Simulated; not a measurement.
Run report: AlGaN2, band-structure calculation

The run: band-structure calculation of AlGaN2 (R3m, 4 atoms in the cell). Method and program: DFT, PBE, plane waves, PAW, no spin polarisation.

The structure was built on a prototype by a generator; it need not be a known phase. The geometry comes from this level: r2SCAN (a point of a series of strains). It belongs to a series of runs on one base structure; here: hydrostatic strain +5.9%.

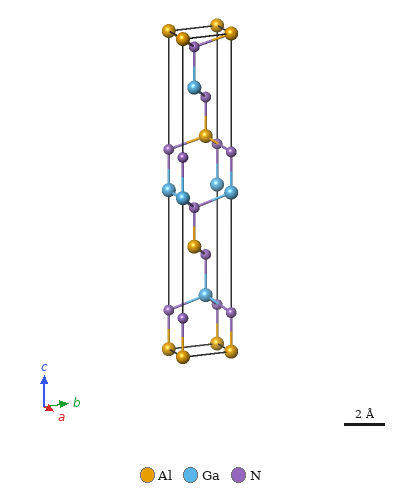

The structure (ball-and-stick view of the cell 3 times as large as that of the calculation, set on its symmetry axes, seen slightly off an axis). Near neighbours in the crystal (not all of them lie inside the picture): Al has 4 N at 1.99 to 2.02 Å; Ga has 4 N at 2.05 to 2.08 Å; N has 3 Al at 2.02 Å and 1 Ga at 2.08 Å; N has 1 Al at 1.99 Å and 3 Ga at 2.05 Å.

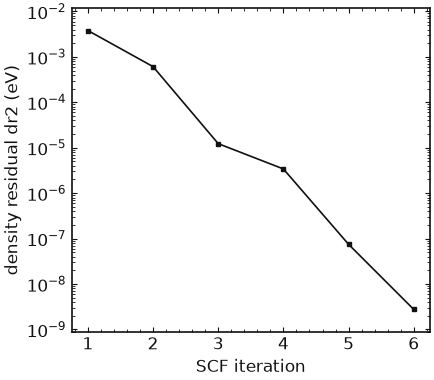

Convergence of the self-consistent field: density residual dr2 against the SCF iteration. The residual falls at every step.

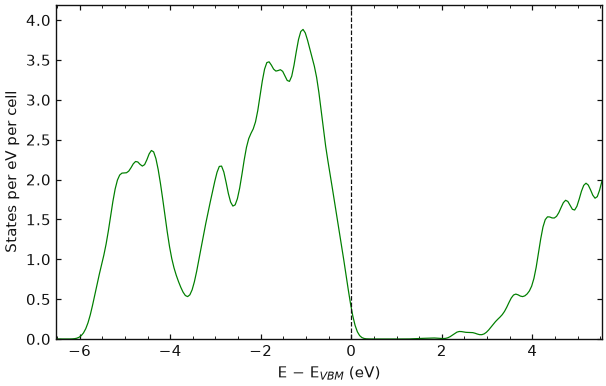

Density of states (the curve is built from the levels of the k mesh with Gaussians 0.3 eV wide, which also blur the band edges), with energies from the valence-band top. There is a gap of 1.54 eV on the k-point mesh. Small ripples come from the finite k-point mesh.

The input and output of the run follow.

## The input
```yaml
crystal:
  lattice:
    - [1.6608466927, 0.9588902851, 5.4242989325]
    - [-1.6608466927, 0.9588902851, 5.4242989325]
    - [0.0, -1.9177805703, 5.4242989325]
  atoms:
    - { symbol: Al, position: [1.0000219839, 2.19839e-05, 2.19839e-05] }
    - { symbol: Ga, position: [0.5001078087, 0.5001078087, 0.5001078087] }
    - { symbol: "N", position: [0.3722370735, 0.3722370735, 0.3722370735] }
    - { symbol: "N", position: [0.8776331339, 0.8776331339, 0.8776331339] }
kpoints:
  mp_grid: { grid: [10, 10, 10] }
  band_path:
    path:
      - [0.0, 0.0, 0.0]
      - [-0.5, -0.5, -0.5]
      - [-0.5, -0.1875000281, -0.8124999719]
      - [-0.1875000281, 0.1875000281, -0.5]
      - [0.0, 0.0, -0.5]
      - [0.0, 0.343750014, -0.343750014]
      - [-0.343750014, 0.0, -0.656249986]
      - [-0.5, 0.0, -0.5]
    npoints: 1
hamiltonian:
  xc: pbe
scf:
  occupations: { method: fermi_dirac, width: 0.02 }
  n_extra_bands: 5
output:
  forces: true
  stress: true
  eigenvalues: true
```

## The program's output
```
basis.fft_grid_basis auto: the FFT boxes are laid along the combinations [[1, 0, -1], [0, 1, -1], [0, 0, 1]] of the cell's own vectors, 3.322, 3.322 and 5.753 Å long. The dense box has 24×24×40 points. Along the cell's own vectors, as sized, it would have 40×40×40, 2.78 times as many. Of the 6 symmetry operations that the crystal satisfies within crystal.symmetry.tolerance (time reversal apart; of a slab, those that keep its plane) the dense box along the cell's own vectors carries 6, and the one as laid loses 4 of those. basis.fft_grid_basis: typed keeps the cell's own vectors: state it where this run's energies or levels are differenced outside the engine with another run's, or held beside a run that keeps those vectors.
scf.n_extra_bands = 5 over 13 filled bands (N_el = 26.0): the run solves 18 bands
Engine: dft, aarch64-unknown-linux-gnu
Pseudopotentials: kind: paw
Pseudopotential: Al, paw, valence charge 3, recommended cutoff 420 eV (normal), Al.paw
Pseudopotential: Ga, paw, valence charge 13, recommended cutoff 420 eV (normal), Ga.paw
Pseudopotential: N, paw, valence charge 5, recommended cutoff 420 eV (normal), N.paw
Functional definition: PBE
  parameter kappa = 0.804
  parameter beta = 0.06672455060314922
  exchange = pbe_x(kappa = kappa, mu = beta*pi^2/3)
  correlation = pbe_c(beta = beta)
Crystal: 4 atoms, lattice volume = 51.831 Å³
Basis set: ecut = 420 eV, 1033 PW (Γ), FFT grids on a1−a3, a2−a3, a3, exchange–correlation on 48×48×80 points (8 copies of the dense FFT grid, shifted against one another)
Bands: 18, of which v1, the nominal top of the filled ones, is band 13 counted from 1 (12 counted from 0)
Symmetry: 6 space group operations
Space group: R3m (ITA 160), of the structure as read, at distance tolerance 3.7e-5 Å
k-points: 116 of 1000 (time reversal used)
Non-local potential: Al, projectors of the file, l = 0: 2, l = 1: 2, l = 2: 1
Non-local potential: Ga, projectors of the file, l = 0: 2, l = 1: 2, l = 2: 3, l = 3: 1
Non-local potential: N, projectors of the file, l = 0: 2, l = 1: 2, l = 2: 1
PAW form: soft (Blöchl's): semilocal exchange-correlation on the pseudo side does not see the compensation charge
PAW one-centre angular grid: Al, 110 points (default); XC on 64 Gauss nodes
PAW one-centre angular grid: Ga, 590 points (default); XC on 64 Gauss nodes
PAW one-centre angular grid: N, 110 points (default); XC on 64 Gauss nodes
Initial density: superposition of atomic densities (neutral atoms: chi_scale 0, normalization atom), corrected by the library's trained network
Initial wavefunctions: pseudopotential atomic-orbital guess
Functional: x = pbe(κ = 0.804, μ = 0.2195149727645171), c = pbe(β = 0.06672455060314922)
SCF iter   1: F=—  HF=-5091.611312 eV  |F-HF|=—  |Δ(HF+E_count)|=         —  Δρ=1.92e-3  dr2=3.80e-3  ethr=1.77e-3  ⟨swp⟩=6.1  Hψ=10438  notcnv=0
preconditioner: auto → none  [insulator: Δε(μ)=1.549 eV  Ē_g=15.108 eV  σ=0.020 eV  W_gap=1.00  n_scr=16 (ndim 8)  ℏωp=26.3 eV  f_vac=0.000  D(μ)=0.00/eV (n_scr^D=0)  ε∞_Penn≈4.0]
SCF iter   2: F=—  HF=-5091.611178 eV  |F-HF|=—  |Δ(HF+E_count)|=   1.34e-4  Δρ=7.04e-4  dr2=6.09e-4  ethr=1.46e-5  ⟨swp⟩=2.0  Hψ=3873  notcnv=0  defer=109
SCF iter   3: F=—  HF=-5091.611101 eV  |F-HF|=—  |Δ(HF+E_count)|=   7.71e-5  Δρ=1.39e-4  dr2=1.23e-5  ethr=2.34e-6  ⟨swp⟩=2.2  Hψ=3045  notcnv=0  defer=109
SCF iter   4: F=—  HF=-5091.611150 eV  |F-HF|=—  |Δ(HF+E_count)|=   4.92e-5  Δρ=5.99e-5  dr2=3.41e-6  ethr=4.74e-8  ⟨swp⟩=2.9  Hψ=3428  notcnv=0  defer=109
iter 5 did not close the SCF: its close was put off for the readings that it lacked (scf_convergence_deferred on its scf_iter line)
SCF iter   5: F=-5091.611149 eV  HF=-5091.611149 eV  |F-HF|=5.37e-8  |Δ(HF+E_count)|=   6.87e-7  Δρ=1.89e-5  dr2=7.48e-8  ethr=1.31e-8  ⟨swp⟩=2.1  Hψ=2661  notcnv=0  defer=109
SCF iter   6: F=-5091.611149 eV  HF=-5091.611149 eV  |F-HF|=1.27e-9  |Δ(HF+E_count)|=   7.55e-8  Δρ=3.24e-6  dr2=2.76e-9  ethr=2.88e-10  ⟨swp⟩=5.3  Hψ=9152  notcnv=0
SCF 1 converged in 6 iterations: F = -5091.611149 eV  dr2 = 2.76e-9
  greatest PAW one-centre occupation: 0.995 electrons in one spin orbital (limit 2), on the Ga atom at site 1 (counted from 0), in its partial waves of l = 2
NSCF: frozen V_eff on 8 k-points
SCF converged after 6 iterations
Free energy (F): -5091.611149 eV
Harris-Foulkes:  -5091.611149 eV  (|F-HF|=1.27e-9)
Internal energy: -5091.611149 eV  (E = F + TS)
E sigma→0 (E₀):  -5091.611149 eV
Fermi energy:    7.208703 eV
--- Per-component energies (eV) ---
  E_band       = -45.811522
  E_kinetic    = 393.090590
  E_local      = -2684.828620  (includes V_loc(G=0)·N_el)
  E_nonlocal   = 528.119495
  E_hartree    = 1207.125785
  E_xc         = -226.180744
  E_vxc        = -236.217888  (∫ρ·V_xc dr)
  E_paw        = -2714.530186  (= ΣΔE_a)
  E_vpaw       = -460.228421  (= ΣTr[D̂ρ^β])
  E_aug_tail   = -0.000037  (compensation charges beyond the density's cutoff)
  E_ewald      = -1594.407432
  E_smearing   = -0.000000  (= −TS)
  E_closure    = 0.000000  (closes the sum)
  Σ components = -5091.611149   (vs F -5091.611149, Δ=0.00e0)
--- Forces (eV/Å), atoms counted from 1 ---
  atom   1  Al    -0.00000000    -0.00000000     0.00671142
  atom   2  Ga    -0.00000000     0.00000000    -0.00973909
  atom   3  N      0.00000000     0.00000000    -0.06125504
  atom   4  N      0.00000000    -0.00000000     0.06423695
  max |Σ_I F_I| component: 4.58e-5 eV/Å
--- Stress (GPa, compression-positive) ---
      -19.563900      -0.000000       0.000000
       -0.000000     -19.563900      -0.000000
        0.000000      -0.000000     -19.435356
  P = ⅓ Tr σ = -19.5211 GPa (-195.211 kbar)
--- Band table (eV; the first three rows and the last of 116) ---
  k-point 0: bands = ["-8.0233", "-7.3927", "-6.7906", "-6.7906", "-6.6310", "-6.6310", "-5.7070", "0.7233", "5.6536", "5.6536", "6.3262", "6.4238", "6.4238", "7.9623", "11.1446", "14.5595", "16.0342", "16.0342"]
  k-point 1: bands = ["-7.9486", "-7.3720", "-6.7792", "-6.7647", "-6.6367", "-6.6312", "-5.6557", "0.8591", "5.1418", "5.5314", "5.5708", "6.2576", "6.2875", "8.7891", "11.6459", "14.0399", "15.7663", "16.2326"]
  k-point 2: bands = ["-7.7812", "-7.3017", "-6.7509", "-6.6919", "-6.6298", "-6.6166", "-5.5183", "1.2360", "4.0660", "4.2174", "5.3701", "5.9487", "5.9832", "9.9594", "12.4263", "13.3265", "15.0461", "16.1158"]
  k-point 115: bands = ["-7.8020", "-7.2857", "-6.7907", "-6.7907", "-6.6306", "-6.6306", "-6.3286", "2.5842", "3.5246", "5.7778", "5.7778", "6.2521", "6.2521", "9.9946", "10.7649", "14.5914", "15.3441", "16.5675"]
```

## File bands.tsv
```
# k_distance	band_0	band_1	band_2	band_3	band_4	band_5	band_6	band_7	band_8	band_9	band_10	band_11	band_12	band_13	band_14	band_15	band_16	band_17
# fermi_ev = 7.208703
# lock_threshold_ev = 1e-6
# [0, 0, 0] at k_distance = 0.000000
# [-0.5, -0.5, -0.5] at k_distance = 0.579170
# [-0.5, -0.1875000281, -0.8124999719] at k_distance = 1.761396
# [-0.1875000281, 0.1875000281, -0.5] at k_distance = 2.170931
# [0, 0, -0.5] at k_distance = 2.880266
# [0, 0.343750014, -0.343750014] at k_distance = 3.559403
# [-0.343750014, 0, -0.656249986] at k_distance = 3.951503
# [-0.5, 0, -0.5] at k_distance = 4.542616
# levels_relative_to = fermi_ev
# free_energy_ev = -5091.611149
# largest_residual_norms_ev = 2.048e-4 6.782e-4 5.054e-4 5.286e-4 9.382e-4 6.061e-4 1.431e-4 6.801e-4 4.932e-4 5.827e-4 6.645e-4 4.038e-4 8.389e-4 9.034e-4 9.490e-4 9.227e-4 1.297e-3 2.703e-3
0.000000	-15.231984	-14.601412	-13.999341	-13.999341	-13.839669	-13.839669	-12.915687	-6.485373	-1.555151	-1.555151	-0.882488	-0.784869	-0.784869	0.753618	3.935871	7.350813	8.825516	8.825516
0.579170	-15.010662	-14.494380	-13.999439	-13.999439	-13.839352	-13.839352	-13.537318	-4.624466	-3.684056	-1.430880	-1.430880	-0.956616	-0.956616	2.785872	3.556211	7.382715	8.135378	9.358802
1.761396	-14.814193	-14.207294	-13.941307	-13.874168	-13.849306	-12.863053	-12.208935	-6.010851	-5.202290	-3.914628	-3.765662	-2.293370	-2.189775	4.376529	4.815790	6.051785	7.247125	9.099920
2.170931	-14.814193	-14.207294	-13.941307	-13.874168	-13.849306	-12.863053	-12.208935	-6.010851	-5.202290	-3.914628	-3.765662	-2.293370	-2.189775	4.376529	4.815790	6.051785	7.247125	9.099920
2.880266	-14.831892	-14.238858	-13.922055	-13.913129	-13.804734	-12.972596	-12.466039	-6.002164	-5.245144	-3.368124	-3.079303	-2.219189	-2.113999	4.305462	4.363664	5.780843	7.325372	8.889228
3.559403	-14.813677	-14.207370	-13.941517	-13.872262	-13.851222	-12.857855	-12.197439	-5.985080	-5.098529	-4.248697	-3.576975	-2.426043	-2.151560	4.301795	5.259836	5.882915	7.201425	8.886649
3.951503	-14.813677	-14.207370	-13.941517	-13.872262	-13.851222	-12.857855	-12.197439	-5.985080	-5.098529	-4.248697	-3.576975	-2.426043	-2.151560	4.301795	5.259836	5.882915	7.201425	8.886649
4.542616	-14.838828	-14.236531	-13.915219	-13.912441	-13.804583	-13.017897	-12.351626	-6.625448	-5.638439	-2.749533	-2.747760	-1.488076	-1.468203	2.422902	3.513335	5.916352	7.540264	8.888071
```

## Summary

- outcome: converged
- space group (tolerance 0.01 Å): R3m (160)
- electrons treated: 26
- free energy: −5091.6111 eV
- Fermi energy: 7.209 eV
- gap on the k-point mesh: 1.54 eV
- pressure: −19.52 GPa
- largest force (length of the vector): 0.064 eV/Å
- hardware: 4 threads of an Arm (aarch64) CPU, shared host
- wall time: 3.8 s (CPU time 13 s)
- peak memory: 0.44 GiB

## Remarks

The cell is under a tension of 19.5 GPa at this level, so it is not at its equilibrium volume.
